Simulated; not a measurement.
System: Ni.

Input file:

```
crystal:
  lattice:
    - [-1.4075377952, 1.4075377952, 1.4075377952]
    - [1.4075377952, -1.4075377952, 1.4075377952]
    - [1.4075377952, 1.4075377952, -1.4075377952]
  atoms:
    - { symbol: Ni, position: [0.0, 0.0, 0.0] }
hamiltonian:
  xc: revpbe
  pseudopotentials:
    kind: paw
    paw:
      Ni: "pseudopotentials/Ni.paw"
basis:
  ecutwfc: 420
  fft_grid_basis: typed
kpoints:
  mp_grid: { grid: [26, 26, 26], shift: [0, 0, 0] }
magnetization:
  spin_polarized: false
scf:
  occupations: { method: fermi_dirac, width: 0.1 }
output:
  write_density: true
  write_potential: true
  elf: true
  volumetric_format: npy
```

Below, planes, directions and counts refer to the conventional cell (a = 2.82 Å, b = 2.82 Å, c = 2.82 Å, α = 90.00°, β = 90.00°, γ = 90.00°).

Space group Im-3m; set up as Ni, bcc; a generated structure, not necessarily the stable one; computed without spin polarisation.

The calculation used DFT, revPBE, plane waves (420 eV) with PAW, scalar-relativistic.

What can the converged valence pseudo-density and electron localisation function tell about the bonding?

Ni–Ni (2.44 Å): the density is about 0.34 e/Å³ at the midpoint; the ELF is about 0.25 at the midpoint: no shared electron pair shows on this line.

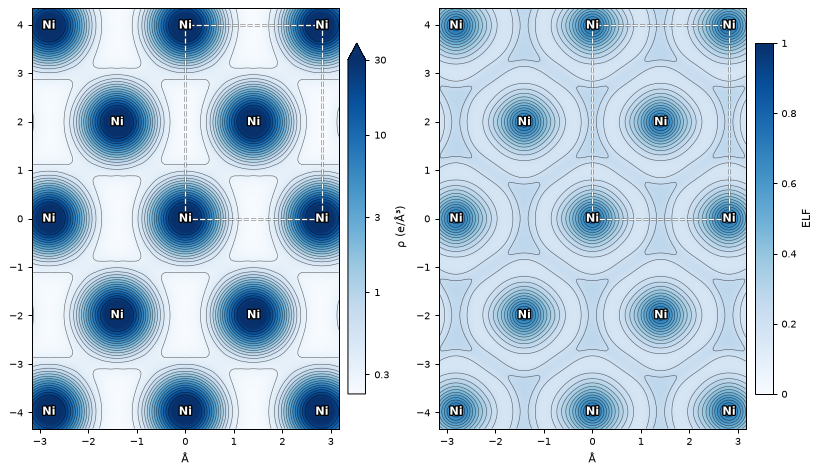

Computed valence pseudo-density and electron localisation function on the (011) plane of the conventional cell, in this order. 

The density is the valence pseudo-density of a PAW calculation; it isn't the true density close to the nuclei.

Timing: the run behind this needed 2.5 s of wall time on 2 threads (processor not recorded). The program was a development build.
